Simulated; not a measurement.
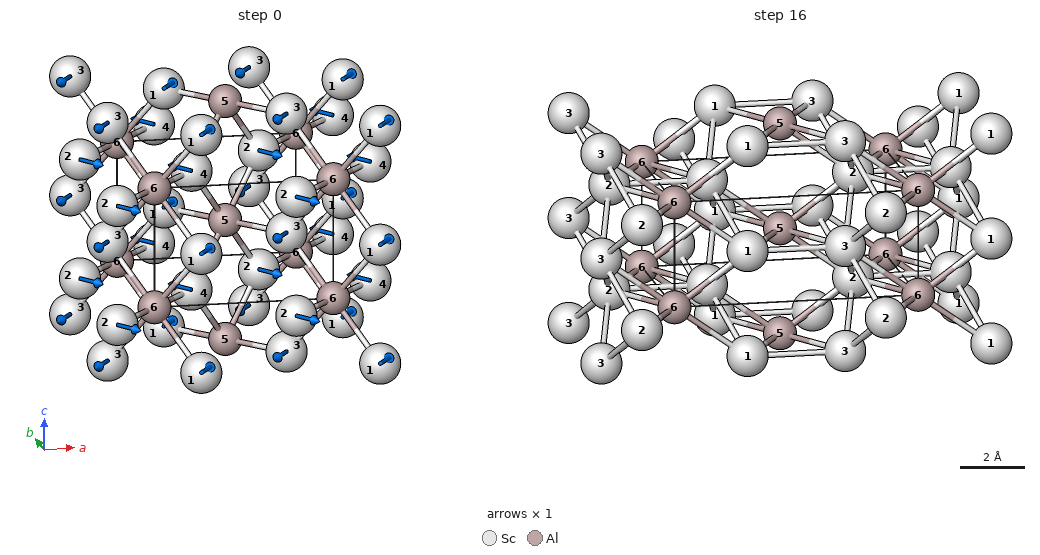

The structure of crystalline Sc2Al (built on the CaCl2 type) (coarse preliminary run) before (left) and after (right) a relaxation, at one scale. The blue arrows give the displacements (the part carried along by the change of the cell is left out), at their true length.

The picture is a ball-and-stick view of the cell of the calculation, seen slightly off an axis.

Case: CaCl2 type (Pnnm, No. 58).

The calculation used an electronic-structure code, DFT r2SCAN, scalar-relativistic, plane waves, PAW. Settings: plane-wave cutoff 500 eV; k-point mesh 4 × 4 × 4; occupations gaussian; smearing width 0.1 eV; no spin polarisation; cell and atoms relaxed; force threshold 0.04 eV/Å; at most 70 steps.

Question: Describe what moved and what it gained.

Answer: Over 13 accepted moves (16 points after the start) the energy falls by 650 meV per atom. The largest force component goes from 0.46 to 0.0011 eV/Å. Pressure: 18.29 GPa at the start and 0.07 GPa at the end. The line search rejected the trial step at point 11 of the run, counted from 0. At 2 points the geometry stayed and the basis and grid were re-selected for the new cell (energy shift of 7.8 meV per atom at most each time). The largest moves relative to the cell, 1.08 Å, are those of Sc1, Sc2, Sc3 and Sc4. Sc3 goes along [−1 −2 0]. Al stays in place. Cell: a 5.741 → 7.822 Å (+36.3 %), b 5.915 → 5.165 Å (−12.7 %), c 3.864 → 3.408 Å (−11.8 %). Volume +5.0 %. Some distances before and after: Sc1–Sc3 3.311 → 4.690 Å, Sc1–Al5 4.294 → 3.020 Å, Sc1–Sc3 (another image) 3.776 → 3.132 Å, Sc1–Al5 (another image) 2.488 → 3.021 Å. New near contacts form, among them: Sc1–Al5 (4.29 → 3.02 Å), Sc1–Sc3 (3.78 → 3.13 Å), Sc2–Al6 (4.29 → 3.02 Å), Sc2–Sc4 (3.78 → 3.13 Å). Bond angles that change, for instance: Al6–Sc3–Al6 98.8° → 72.0°, Sc1–Al6–Sc3 81.2° → 108.0°, Sc1–Al6–Sc1 98.8° → 72.0°. The space group (tolerance 0.01 Å) goes from Pnnm (No. 58) to Immm (No. 71). Cost: 6.4 min on 1 thread of Arm Neoverse V1 (shared host), peak memory 0.72 GiB.

Limits of the set-up: the k-point mesh may be coarse for a cell with partly filled bands.
